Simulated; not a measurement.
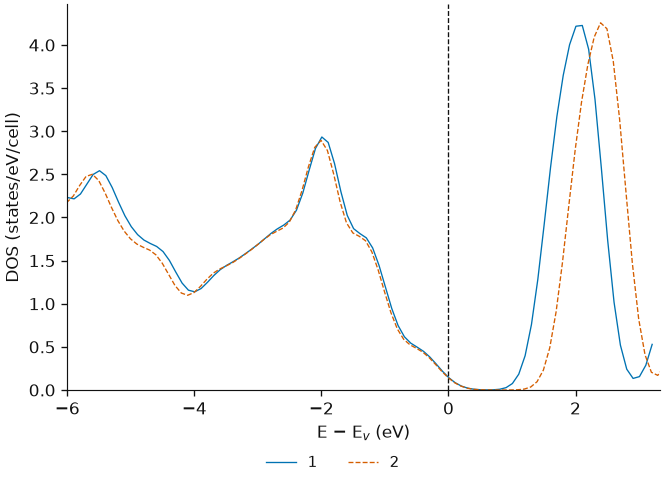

Total densities of states of fluorite-type TiO₂, space group Fm-3m, 3 atoms in the primitive cell, relaxed with r2SCAN, then under −2.58 % hydrostatic strain (cubic a = 4.670 Å), by two methods on the same cell. The DOS curves are built from the levels of the k mesh with Gaussians 0.55 eV wide, which also blur the band edges; ripples of that width can come from the mesh. Each is counted from its own valence-band top.

**Which curve is which? The methods: PBE, r2SCAN.**

1 is PBE; 2 is r2SCAN. PBE gives a gap of 1.21 eV and r2SCAN gives a gap of 1.59 eV.

Settings. PBE: built-in PAW set, no spin polarisation, no spin-orbit coupling, 10×10×10 k mesh, 420 eV cutoff, Fermi-Dirac smearing of 0.02 eV. r2SCAN: built-in PAW set, no spin polarisation, no spin-orbit coupling, 10×10×10 k mesh, 500 eV cutoff, fixed occupations.

Gaps are the smallest over all k points computed. The cell is at 26 GPa in r2SCAN and 31 GPa in PBE. LDA, GGA and most meta-GGA functionals understate gaps. The cell was built by a generator and needn't be a form met in nature. r2SCAN: the PAW data sets were made with another functional.

Wall times with 3 atoms in the input: PBE single point, 0.44 s; r2SCAN single point, 0.86 s. They ran on 4 threads (processor not recorded). Launch command: `dft run input.yaml --threads 4 --pin off --max-ram 3686MiB --backend cpu --events-out ev --progress --plain --runs-dir out`. Each time covers all that its run computed. The program was a development build.
